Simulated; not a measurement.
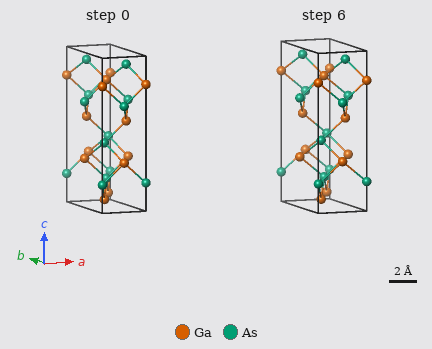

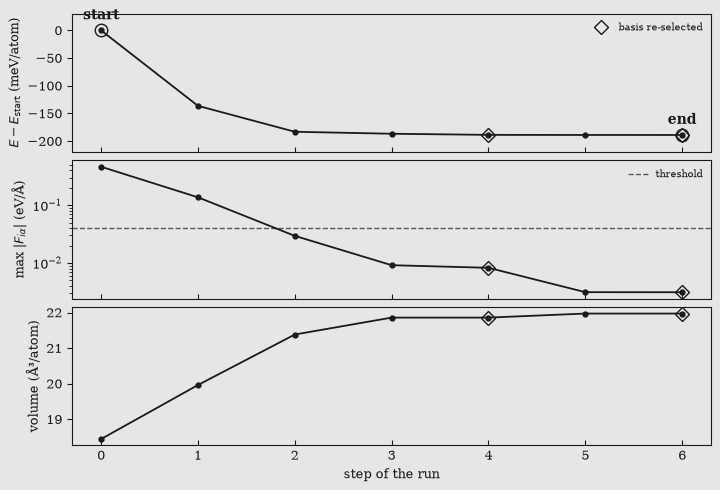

First and last geometry of a relaxation of a crystal of GaAs (a generated structure, set up in Fdd2) (coarse preliminary run), with the history of the run. The picture is a ball-and-stick view of the conventional cell (4 times the calculation's cell), seen slightly off an axis. Lengths and directions refer to the drawn axes.

Level of theory: DFT PBE, scalar-relativistic, plane waves, PAW. Settings: plane-wave cutoff 420 eV; k-point mesh 6 × 6 × 6; occupations gaussian; smearing width 0.1 eV; no spin polarisation; cell and atoms relaxed; force threshold 0.04 eV/Å; at most 70 steps.

Question: Did the run converge, and what did it change?

Answer: It converged. The largest moves relative to the cell, 0.015 Å, are those of Ga and As atoms. By element the largest moves are Ga 0.015 Å, As 0.015 Å. Cell: a 3.493 → 3.876 Å (+11.0 %), b 7.238 → 7.534 Å (+4.1 %), c 11.672 → 12.037 Å (+3.1 %). Volume +19.1 %. Among the contacts that change: As–Ga 2.350 → 2.508 Å, As–Ga 2.418 → 2.549 Å. Bond angles that change, for instance: As–Ga–As 96.0° → 101.2°, Ga–As–Ga 96.0° → 101.2°, As–Ga–As 96.0° → 93.4°. The space group stays Fdd2 (No. 43). The energy falls by 189 meV per atom in 4 accepted moves (6 points after the start). The largest force component goes from 0.46 to 0.0031 eV/Å. Pressure: 17.08 GPa at the start and 0.03 GPa at the end. The SCF was repeated twice at an unchanged geometry on a basis and grid sized afresh for the cell, which shifted the energy by 2.0 meV per atom at most.

| step | E − E(0), meV/atom | largest force component, eV/Å | pressure, GPa | volume, Å³/atom | note |
| --- | --- | --- | --- | --- | --- |
| 0 | 0.00 | 0.4627 | 17.08 | 18.444 |  |
| 1 | -136.21 | 0.1369 | 7.61 | 19.962 |  |
| 2 | -183.00 | 0.0295 | 1.81 | 21.381 |  |
| 3 | -186.59 | 0.0092 | 0.24 | 21.857 |  |
| 4 | -188.61 | 0.0082 | 0.38 | 21.857 | same geometry, new basis |
| 5 | -188.79 | 0.0031 | 0.04 | 21.971 |  |
| 6 | -188.81 | 0.0031 | 0.03 | 21.971 | same geometry, new basis |

The PBE cell relaxation behind this (4 atoms in its input) needed 65 s of wall time on one thread of Intel Xeon Platinum 8488C (Sapphire Rapids), with a peak memory of 0.48 GiB. Command: `dft run input.yaml --threads 1 --pin off --max-ram 2560MiB --backend cpu --events-out ev --progress --plain --runs-dir out`. The host was shared, so the time is rough. The program was a development build.
